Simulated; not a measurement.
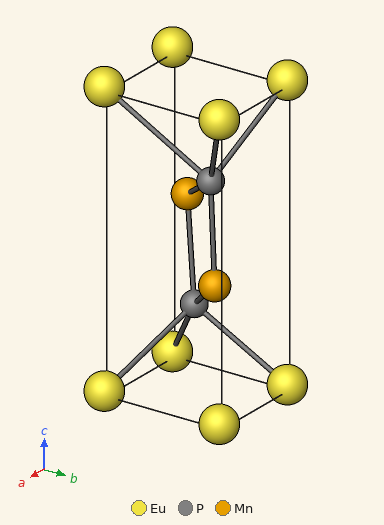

Ball-and-stick drawing of the structure, looking slightly off an axis. One simulation cell is framed, with atoms on its boundary repeated.

```cif
data_structure
_symmetry_space_group_name_H-M 'P 1'
_symmetry_Int_Tables_number 1
_cell_length_a 4.2379
_cell_length_b 4.2232
_cell_length_c 7.1714
_cell_angle_alpha 90.010
_cell_angle_beta 90.010
_cell_angle_gamma 60.214
_cell_volume 111.39
loop_
_atom_site_label
_atom_site_type_symbol
_atom_site_fract_x
_atom_site_fract_y
_atom_site_fract_z
_atom_site_occupancy
Eu1 Eu 0.01446 0.98812 0.01822 1
P1 P 0.31666 0.35704 0.25435 1
P2 P 0.64904 0.69630 0.73766 1
Mn1 Mn 0.34925 0.31656 0.61585 1
Mn2 Mn 0.60266 0.70412 0.38856 1
```

Level of theory and settings: DFT, PAW plane waves, PBE, a cutoff energy of 420 eV, a 5×5×3 grid in reciprocal space, Fermi-Dirac smearing of 0.01 eV, collinear spins.

Question: Describe the magnetic solution.

Answer: In the lowest state found: ferrimagnetic (within this cell). Site moments: 1 Eu +6.7 μB, 1 Mn +3.8 μB and 1 Mn −3.7 μB. The net spin moment of the whole cell is 7.0 μB, including what lies between the atoms and on sites without an arrow.

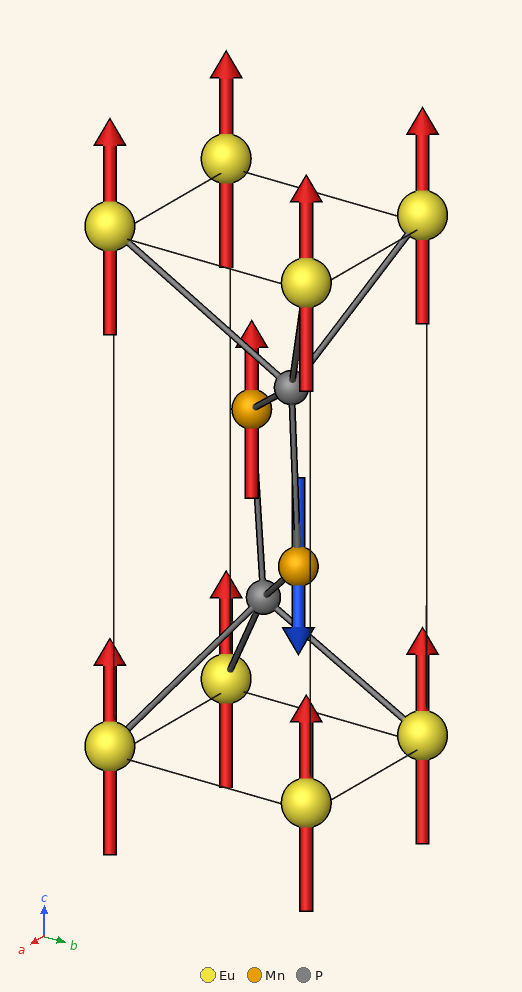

Arrows are the site magnetic moments above 0.25 μB (those induced on non-metal atoms are left out); longer means larger, and red and blue are up and down (without spin-orbit coupling the axis itself is arbitrary).

Where the cell comes from: a known structure type with the cell strained and the atoms shaken on purpose. No relaxation was applied. It was run through an electronic-structure code as a DFT input.

At this level of theory the cell isn't at rest (stretched, at -7 GPa and force components up to 1.3 eV/Å), so its distances can differ from those at equilibrium, the more so the softer the solid, and its magnetic state may change on relaxation.

Run time: the run behind this (5 atoms in its input) took 83 s (wall time) on one thread (processor not recorded). The program was a development build.
